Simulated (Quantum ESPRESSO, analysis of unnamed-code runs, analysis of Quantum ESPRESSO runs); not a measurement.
# Charge-transition level of the As-vacancy pair (E centre) in Si (PBE) (Quantum ESPRESSO), part 2 of 4

How near does this set-up come to the measured charge-transition level? Subject: As-vacancy pair (E centre) in Si. Set-up: PBE, SSSP 1.3 efficiency PBE, 32-site cell, PBE lattice, k: the single point 1/4 1/4 1/4 then 2x2x2 shifted, dielectric constants 11.7 and 11.7 (handbook). The model is a cell of 32 host atoms with 1 site emptied and As put on another atom's site. The level is the Fermi energy at which two charge states have equal formation energy, after a correction for the images of the charge. Other potentials or another program check that the number doesn't hang on one set of files.

Quantum ESPRESSO 7.5; PBE, SSSP 1.3 efficiency PBE, 32-site cell, PBE lattice, k: the single point 1/4 1/4 1/4 then 2x2x2 shifted, dielectric constants 11.7 and 11.7 (handbook).

So far: The starting structure; Relaxation, charge 0.

### Step 2. Relaxation, charge 0 (continued)

Level of this step: Quantum ESPRESSO plane-wave DFT, PBE, SSSP 1.3 efficiency PBE potentials; relaxation of all atoms of a defect supercell (Quantum ESPRESSO).

Relaxation path:

```
step  energy less that of the first step (eV)
   0                                   0.0000
   1                                  -1.5554
   2                                  -2.3946
   3                                  -2.4720
   4                                  -2.5158
   5                                  -2.5502
   6                                  -2.5710
   7                                  -2.5895
   8                                  -2.6026
   9                                  -2.6096
  10                                  -2.6134
  11                                  -2.6164
  12                                  -2.6184
  13                                  -2.6194
  14                                  -2.6199
  15                                  -2.6204
  16                                  -2.6209
  17                                  -2.6212
```

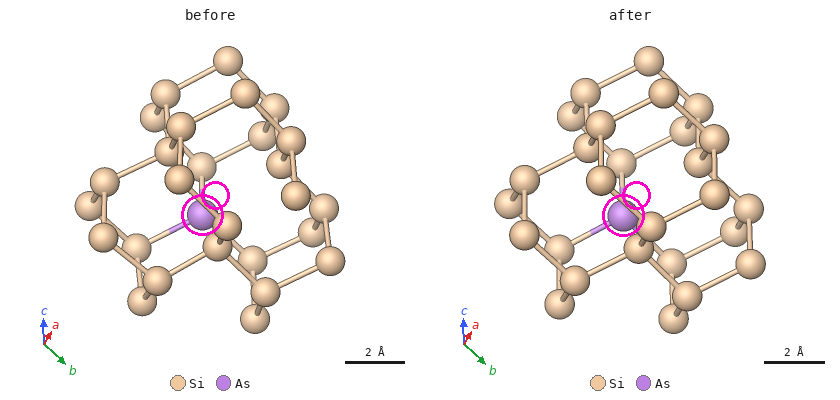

Before and after: the atoms that start within 5 Å of the centre. As22, which moves most, is ringed if it is among them. A ring with no atom in it marks the empty centre.

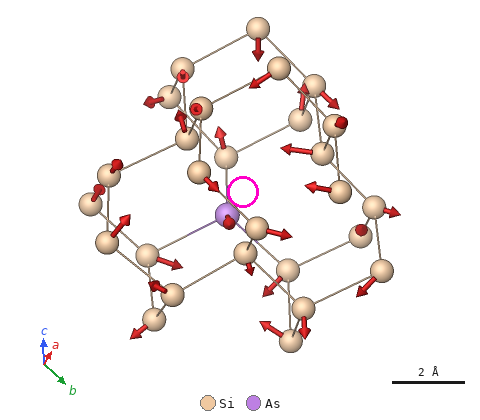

Displacements in the relaxation near the centre, exaggerated; the longest in the cell stands for 0.19 Å. A ring marks the centre wherever it is empty.

The atoms that moved most (Å):

```
atom      dx      dy      dz  length
As22  -0.146   0.015   0.120   0.189
Si13   0.102  -0.043  -0.096   0.147
 Si9   0.115   0.083  -0.014   0.142
Si16   0.121   0.035  -0.053   0.137
Si31  -0.064  -0.009  -0.120   0.136
Si20   0.000   0.115   0.070   0.135
 Si3   0.123  -0.007   0.037   0.129
Si10   0.093  -0.063  -0.056   0.125
```

Final coordinates:

```xyz
31
Lattice="-5.4698 5.4698 5.4698 5.4698 -5.4698 5.4698 5.4698 5.4698 -5.4698" Properties=species:S:1:pos:R:3 pbc="T T T"
Si    2.7501    2.7500   -2.7431
Si    2.7894   -0.0026   -0.0260
Si    2.7501   -2.7190    2.7246
Si    8.2108    0.0247   -0.0002
Si    0.0595    2.7618    0.0252
Si    0.0578    0.0452    2.7356
Si    5.4823    2.7182   -0.0126
Si    5.4827    0.0124    2.6924
Si   -2.7186    2.7496    2.7242
Si    2.7477    5.4877   -0.0162
Si    2.7456    0.0081    5.4606
Si   -0.0176    8.2120   -0.0394
Si    0.0285    5.4783    2.7183
Si    0.0274    2.7414    5.4537
Si   -0.0142   -0.0146    8.1860
Si    1.3887    1.3717   -1.3612
Si    1.3891   -1.3401    1.3455
Si    6.8496    1.3806   -1.3818
Si    6.8495   -1.3576    1.3552
Si   -1.3312    1.3919    1.3674
Si    4.1305    4.1188   -1.3713
As    3.9848    1.4979    1.4732
Si    4.1319   -1.3465    4.0945
Si    1.3698    6.8522   -1.3990
Si    1.4332    4.1407    1.3983
Si    1.4299    1.4218    4.1151
Si    1.3704   -1.3753    6.8256
Si   -1.3577    6.8445    1.3586
Si   -1.3334    4.1045    4.0796
Si   -1.3557    1.3834    6.8212
Si    4.0540    4.1234    4.0972
```

Neighbours of the ideal centre at the end:

```
atom  distance (Å)
As22         2.164
Si26         2.309
Si25         2.336
Si31         2.350
 Si6         3.795
 Si5         3.808
Si12         3.827
Si14         3.837
Si15         3.847
Si13         3.854
Si11         3.856
 Si8         3.868
 Si4         3.885
 Si7         3.886
 Si2         3.888
Si10         3.892
```

Numbers from this step:

* total moment: 1.0000 μB
* integral of the absolute spin density: 1.646 μB

From the first step to the last the energy fell by 2.621 eV, and the largest move was 0.19 Å (As22). Judged within 0.08 Å, the space group went from P1 to Cm.

### Step 3. Single point, charge 0

The relaxed structure is kept, and the final numbers are taken at the final level and k-points.

This step: Quantum ESPRESSO plane-wave DFT, PBE, SSSP 1.3 efficiency PBE potentials; single point of a defect supercell.

pw.in reads:

```
&CONTROL
  calculation = 'scf'
  prefix = 'pwscf'
  outdir = './tmp'
  pseudo_dir = './pseudo'
  tprnfor = .true.
  disk_io = 'low'
/
&SYSTEM
  ibrav = 0
  nat = 31
  ntyp = 2
  ecutwfc = 55
  ecutrho = 440
  nbnd = 67
  occupations = 'smearing'
  smearing = 'fd'
  degauss = 0.00073499
  nspin = 2
  starting_magnetization(1) = 0.125
  starting_magnetization(2) = 0.1
  tot_magnetization = 1
  nosym = .true.
/
&ELECTRONS
  conv_thr = 3d-08
  electron_maxstep = 100
  mixing_beta = 0.3
/
ATOMIC_SPECIES
Si    28.0850 Si.pbe-n-rrkjus_psl.1.0.0.UPF
As    74.9216 As.pbe-n-rrkjus_psl.0.2.UPF
CELL_PARAMETERS angstrom
  -5.4697546661    5.4697546661    5.4697546661
   5.4697546661   -5.4697546661    5.4697546661
   5.4697546661    5.4697546661   -5.4697546661
ATOMIC_POSITIONS crystal
Si     0.0006231042    0.0006320818    0.5027662393
Si    -0.0026165039    0.2526118486    0.2547467781
[... 2 atom lines left out ...]
Si     0.2547685201    0.0077480452    0.2579041043
Si     0.2542016941    0.2553531073    0.0094199955
[... 1 atom line left out ...]
Si     0.2472533834    0.7472960385    0.5023168474
[... 2 atom lines left out ...]
Si     0.4999030699    0.7501447171    0.2517183986
Si     0.7470723756   -0.0052040721    0.7490650848
Si     0.7492640160    0.2510824269    0.5033859631
Si     0.7491277883    0.5010383650    0.2530988640
Si     0.7469551900    0.7469974384   -0.0026339580
[... 6 atom lines left out ...]
As     0.2715884591    0.4989269459    0.5011819743
[... 2 atom lines left out ...]
Si     0.5063285329    0.2588377696    0.5095205037
Si     0.5061349437    0.5068768604    0.2606799267
[... 4 atom lines left out ...]
Si     0.7514625337    0.7451172998    0.7475115100
K_POINTS automatic
2 2 2 1 1 1
```

pp_potential.in reads:

```
&INPUTPP
  prefix = 'pwscf'
  outdir = './tmp'
  filplot = 'potential.dat'
  plot_num = 11
/
&PLOT
  nfile = 1
  filepp(1) = 'potential.dat'
  iflag = 3
  output_format = 6
  fileout = 'potential.cube'
/
```

Run with:

```console
$ OMP_NUM_THREADS=1 mpirun -n 4 pw.x -nk 2 -in pw.in > pw.out
$ OMP_NUM_THREADS=1 mpirun -n 4 pp.x -in pp_potential.in > pp_potential.out
```

The program printed:

```text
[banner, memory and clock lines left out]
          URL

     bravais-lattice index     =            0
     lattice parameter (alat)  =      17.9031  a.u.
     unit-cell volume          =    4417.3329 (a.u.)^3
     number of atoms/cell      =           31
     number of atomic types    =            2
     number of electrons       =       125.00 (up:  63.00, down:  62.00)
     number of Kohn-Sham states=           67
     kinetic-energy cutoff     =      55.0000  Ry
     charge density cutoff     =     440.0000  Ry
     scf convergence threshold =      3.0E-08
     mixing beta               =       0.3000
     number of iterations used =            8  plain     mixing
     Exchange-correlation= PBE
                           (   1   4   3   4   0   0   0)

     celldm(1)=  17.903063  celldm(2)=   0.000000  celldm(3)=   0.000000
     celldm(4)=   0.000000  celldm(5)=   0.000000  celldm(6)=   0.000000

     crystal axes: (cart. coord. in units of alat)
               a(1) = (  -0.577350   0.577350   0.577350 )
               a(2) = (   0.577350  -0.577350   0.577350 )
               a(3) = (   0.577350   0.577350  -0.577350 )

     reciprocal axes: (cart. coord. in units 2 pi/alat)
               b(1) = ( -0.000000  0.866025  0.866025 )
               b(2) = (  0.866025 -0.000000  0.866025 )
               b(3) = (  0.866025  0.866025  0.000000 )

     PseudoPot. # 1 for Si read from file:
     Si.pbe-n-rrkjus_psl.1.0.0.UPF
     Pseudo is Ultrasoft + core correction, Zval =  4.0
     Generated using "atomic" code by A. Dal Corso  v.5.1
     Using radial grid of 1141 points,  6 beta functions with:
                l(1) =   0
                l(2) =   0
                l(3) =   1
                l(4) =   1
                l(5) =   2
                l(6) =   2
     Q(r) pseudized with 0 coefficients

     PseudoPot. # 2 for As read from file:
     As.pbe-n-rrkjus_psl.0.2.UPF
     Pseudo is Ultrasoft + core correction, Zval =  5.0
     Generated using "atomic" code by A. Dal Corso  v.5.0.99 svn rev. 10869
     Using radial grid of 1209 points,  4 beta functions with:
                l(1) =   0
                l(2) =   0
                l(3) =   1
                l(4) =   1
     Q(r) pseudized with 0 coefficients

     atomic species   valence    mass     pseudopotential
     Si                4.00    28.08500     Si( 1.00)
     As                5.00    74.92160     As( 1.00)

     Starting magnetic structure
     atomic species   magnetization
     Si              0.125
     As              0.100

     No symmetry found

   Cartesian axes

     site n.     atom                  positions (alat units)
         1        Si     tau(   1) = (   0.2902774   0.2902670  -0.2895475  )
         2        Si     tau(   2) = (   0.2944343  -0.0002780  -0.0027432  )
         3        Si     tau(   3) = (   0.2902784  -0.2869958   0.2875917  )
         4        Si     tau(   4) = (   0.8666765   0.0026020  -0.0000240  )
         5        Si     tau(   5) = (   0.0062837   0.2915183   0.0026630  )
         6        Si     tau(   6) = (   0.0061034   0.0047739   0.2887530  )
         7        Si     tau(   7) = (   0.5786794   0.2869189  -0.0013290  )
         8        Si     tau(   8) = (   0.5787125   0.0013130   0.2841906  )
         9        Si     tau(   9) = (  -0.2869591   0.2902333   0.2875510  )
        10        Si     tau(  10) = (   0.2900273   0.5792454  -0.0017143  )
[...]
22        As     tau(  22) = (   0.4206115   0.1581036   0.1554997  )
[...]
27        Si     tau(  27) = (   0.1446456  -0.1451716   0.7204683  )
        28        Si     tau(  28) = (  -0.1433080   0.7224544   0.1434065  )
        29        Si     tau(  29) = (  -0.1407429   0.4332392   0.4306107  )
        30        Si     tau(  30) = (  -0.1431034   0.1460230   0.7199957  )
        31        Si     tau(  31) = (   0.4279125   0.4352394   0.4324748  )

     number of k points=     4  Fermi-Dirac smearing, width (Ry)=  0.0007
                       cart. coord. in units 2pi/alat
        k(    1) = (   0.4330127   0.4330127   0.4330127), wk =   0.2500000
        k(    2) = (   0.0000000   0.0000000   0.4330127), wk =   0.2500000
        k(    3) = (   0.0000000   0.4330127   0.0000000), wk =   0.2500000
        k(    4) = (  -0.4330127   0.0000000   0.0000000), wk =   0.2500000

     Dense  grid:   688557 G-vectors     FFT dimensions: ( 120, 120, 120)

     Smooth grid:   243353 G-vectors     FFT dimensions: (  90,  90,  90)

     Generating pointlists ...
     new r_m :   0.1020 (alat units)  1.8259 (a.u.) for type    1
     new r_m :   0.1060 (alat units)  1.8979 (a.u.) for type    2

     Initial potential from superposition of free atoms

     starting charge     124.9830, renormalised to     125.0000
     Starting wfcs are  124 randomized atomic wfcs

     Self-consistent Calculation

     iteration #  1     ecut=    55.00 Ry     beta= 0.30
     Davidson diagonalization with overlap
     ethr =  1.00E-02,  avg # of iterations =  2.8

     Threshold (ethr) on eigenvalues was too large:
     Diagonalizing with lowered threshold

     Davidson diagonalization with overlap
     ethr =  5.92E-04,  avg # of iterations =  2.8

[...]
iteration # 13     ecut=    55.00 Ry     beta= 0.30
     Davidson diagonalization with overlap
     ethr =  4.53E-10,  avg # of iterations =  6.8

     total energy              =    -360.57919100 Ry
     estimated scf accuracy    <       0.00000039 Ry

     total magnetization       =     1.00 Bohr mag/cell
     absolute magnetization    =     1.07 Bohr mag/cell

     iteration # 14     ecut=    55.00 Ry     beta= 0.30
     Davidson diagonalization with overlap
     ethr =  3.13E-10,  avg # of iterations =  6.5

     total energy              =    -360.57919214 Ry
     estimated scf accuracy    <       0.00000008 Ry

     total magnetization       =     1.00 Bohr mag/cell
     absolute magnetization    =     1.07 Bohr mag/cell

     iteration # 15     ecut=    55.00 Ry     beta= 0.30
     Davidson diagonalization with overlap
     ethr =  6.34E-11,  avg # of iterations =  7.1

     total energy              =    -360.57919261 Ry
     estimated scf accuracy    <       0.00000004 Ry

     total magnetization       =     1.00 Bohr mag/cell
     absolute magnetization    =     1.07 Bohr mag/cell

     iteration # 16     ecut=    55.00 Ry     beta= 0.30
     Davidson diagonalization with overlap
     ethr =  3.16E-11,  avg # of iterations =  7.2

     Magnetic moment per site  (integrated on atomic sphere of radius R)
     atom   1 (R=0.102)  charge=  1.7811  magn=  0.0079
     atom   2 (R=0.102)  charge=  1.7652  magn=  0.0013
     atom   3 (R=0.102)  charge=  1.7812  magn=  0.0079
     atom   4 (R=0.102)  charge=  1.7869  magn=  0.0008
     atom   5 (R=0.102)  charge=  1.7693  magn=  0.0040
     atom   6 (R=0.102)  charge=  1.7693  magn=  0.0040
     atom   7 (R=0.102)  charge=  1.7657  magn=  0.0042
     atom   8 (R=0.102)  charge=  1.7652  magn=  0.0042
     atom   9 (R=0.102)  charge=  1.7907  magn=  0.0098
     atom  10 (R=0.102)  charge=  1.7821  magn=  0.0102
[...]
atom  27 (R=0.102)  charge=  1.7829  magn=  0.0124
     atom  28 (R=0.102)  charge=  1.7828  magn=  0.0086
     atom  29 (R=0.102)  charge=  1.7930  magn=  0.0012
     atom  30 (R=0.102)  charge=  1.7839  magn=  0.0086
     atom  31 (R=0.102)  charge=  1.7101  magn=  0.0336

     End of self-consistent calculation

 ------ SPIN UP ------------

          k = 0.4330 0.4330 0.4330 ( 30476 PWs)   bands (ev):

    -5.9901  -5.3134  -5.3116  -5.1821  -4.3981  -3.4928  -3.4918  -3.4683
    -3.4568  -3.4442  -3.4408  -3.4315  -3.4100  -3.3642  -3.3613  -2.4498
    -0.9957  -0.6743  -0.6706  -0.6481  -0.6454  -0.6300  -0.6262  -0.6031
    -0.5925  -0.3977  -0.3538   1.0272   1.8136   1.8367   1.8382   2.0641
     2.1255   2.1264   2.1797   2.2423   2.2444   2.2590   2.2615   2.2767
     2.5621   2.5975   2.6172   3.3952   3.3979   3.5297   3.5338   3.5405
     3.5524   3.5570   3.5631   3.5755   3.6104   4.1277   4.1399   4.1634
     4.9144   4.9161   4.9404   4.9607   4.9765   5.5374   6.0415   6.1692
     7.0727   7.2459   7.2516

          k = 0.0000 0.0000 0.4330 ( 30436 PWs)   bands (ev):

    -6.0890  -5.4212  -4.8146  -4.7689  -4.6699  -4.3308  -3.9801  -3.9613
    -3.8494  -3.6663  -3.2099  -3.0685  -3.0260  -2.7450  -2.1644  -1.9979
[...]
6.4891   7.3582   7.6945

          k = 0.0000 0.4330 0.0000 ( 30436 PWs)   bands (ev):

[...]
6.4889   7.3588   7.6936

          k =-0.4330 0.0000 0.0000 ( 30436 PWs)   bands (ev):

[...]
6.5144   7.3755   7.6917

 ------ SPIN DOWN ----------

          k = 0.4330 0.4330 0.4330 ( 30476 PWs)   bands (ev):

[...]
7.0914   7.2643   7.2667

          k = 0.0000 0.0000 0.4330 ( 30436 PWs)   bands (ev):

[...]
6.5207   7.3813   7.7182

          k = 0.0000 0.4330 0.0000 ( 30436 PWs)   bands (ev):

[...]
6.5205   7.3820   7.7170

          k =-0.4330 0.0000 0.0000 ( 30436 PWs)   bands (ev):

[...]
-0.4510  -0.0388   0.7597   1.4060   1.4127   1.4967   1.5966   1.6450
     1.7404   1.7686   2.3323   2.4086   2.4919   2.4971   2.7611   3.0161
     3.0243   3.1022   3.1339   3.1627   3.1868   3.2159   3.2548   3.2657
     3.2944   3.3955   3.6444   3.7049   4.1326   4.2865   4.3112   4.3741
     4.4407   4.5029   4.5384   4.7943   4.8044   5.4147   5.9666   6.2055
     6.5430   7.3957   7.7131

     the spin up/dw Fermi energies are     5.9407    5.8066 ev

!    total energy              =    -360.57919288 Ry
     estimated scf accuracy    <       0.00000003 Ry
     smearing contrib. (-TS)   =      -0.00000936 Ry
     internal energy E=F+TS    =    -360.57918352 Ry

     The total energy is F=E-TS. E is the sum of the following terms:
     one-electron contribution =      71.90087585 Ry
     hartree contribution      =      19.35985492 Ry
     xc contribution           =    -192.99252836 Ry
     ewald contribution        =    -258.84738593 Ry

     total magnetization       =     1.00 Bohr mag/cell
     absolute magnetization    =     1.07 Bohr mag/cell

     convergence has been achieved in  16 iterations

     Forces acting on atoms (cartesian axes, Ry/au):

     atom    1 type  1   force =    -0.00036307    0.00054211    0.00026110
     atom    2 type  1   force =     0.00069119    0.00152047    0.00110707
     atom    3 type  1   force =     0.00018333    0.00020143    0.00124476
     atom    4 type  1   force =     0.00223349    0.00077069    0.00063987
     atom    5 type  1   force =     0.00074585   -0.00046189    0.00000809
     atom    6 type  1   force =     0.00130142    0.00091787   -0.00042278
     atom    7 type  1   force =    -0.00107507   -0.00187757   -0.00026474
     atom    8 type  1   force =    -0.00077305   -0.00016536   -0.00129316
     atom    9 type  1   force =     0.00189572   -0.00003728    0.00029481
     atom   10 type  1   force =     0.00303203   -0.00073287    0.00110731
[...]
atom   27 type  1   force =    -0.00185014    0.00129318    0.00069312
     atom   28 type  1   force =     0.00131081   -0.00055661   -0.00017783
     atom   29 type  1   force =     0.00011451   -0.00028180   -0.00010029
     atom   30 type  1   force =     0.00102302   -0.00036410   -0.00053803
     atom   31 type  1   force =    -0.00419202   -0.00290772   -0.00326187

     Total force =     0.015259     Total SCF correction =     0.000208
```

Read from the output:

| Item | Value |
| --- | --- |
| total moment | 1.000 μB |
| integral of the absolute spin density | 1.073 μB |

(Part 2 of 4 ends here.)

[Logs are printed without paths, hosts, clocks, repeated set-up lines and the standing remarks that a program may print on its own settings, such as how far it seeks lower states.]

[Hosts, paths, dates, database ids (printed as entryN), source tags and the programs' standing remarks are cut or masked in the printed files.]

[For some hosts the program warned that the k-mesh of the response run may be too coarse for force constants and the static dielectric constant; such warnings are not shown here.]
